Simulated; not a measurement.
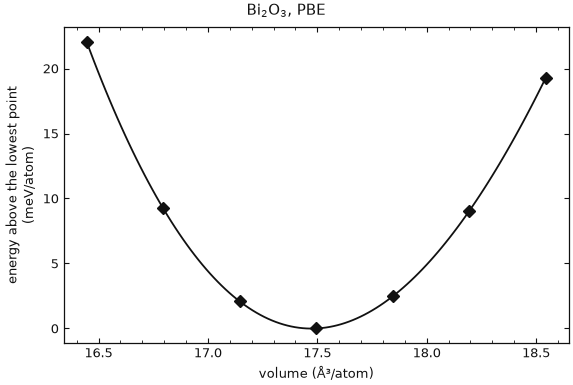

Plotted: energy above the lowest point against volume for Bi₂O₃, space group Pn-3m (No. 224) (one of a set of cubic test structures, which need not be the stable phase).

Computed with a development build: equation of state of a cubic crystal from periodic Kohn-Sham density functional theory without spin, third-order Birch-Murnaghan fit to the free energies; pressure corrected for the finite basis. Level: PBE, no spin-orbit coupling.

structure type cubic X2O3; atoms in cell 10; space group number 224; lattice centring simple cubic; k mesh 20×20×20; occupation method Fermi–Dirac; occupation width 0.06123 eV; wave cutoff 420 eV; datasets soft-1 PAW; density tolerance 1.7e−07 eV; bands 58; density cutoff ratio 4; search for lower states default.

From this curve and the settings, what does the calculation give for the pressure at the same points?

The pressure falls from 7.3 GPa at volume 16.45 Å³/atom to −5.5 GPa at 18.54 Å³/atom, and changes sign near 17.47 Å³/atom.

```
volume (Å³/atom)  pressure (GPa)
           16.45             7.3
           16.80             4.5
           17.15             2.1
           17.50            -0.1
           17.84            -2.1
           18.19            -3.9
           18.54            -5.5
```

Caveats: cubic model structure, not the ambient form; no spin-orbit coupling with 6p elements.
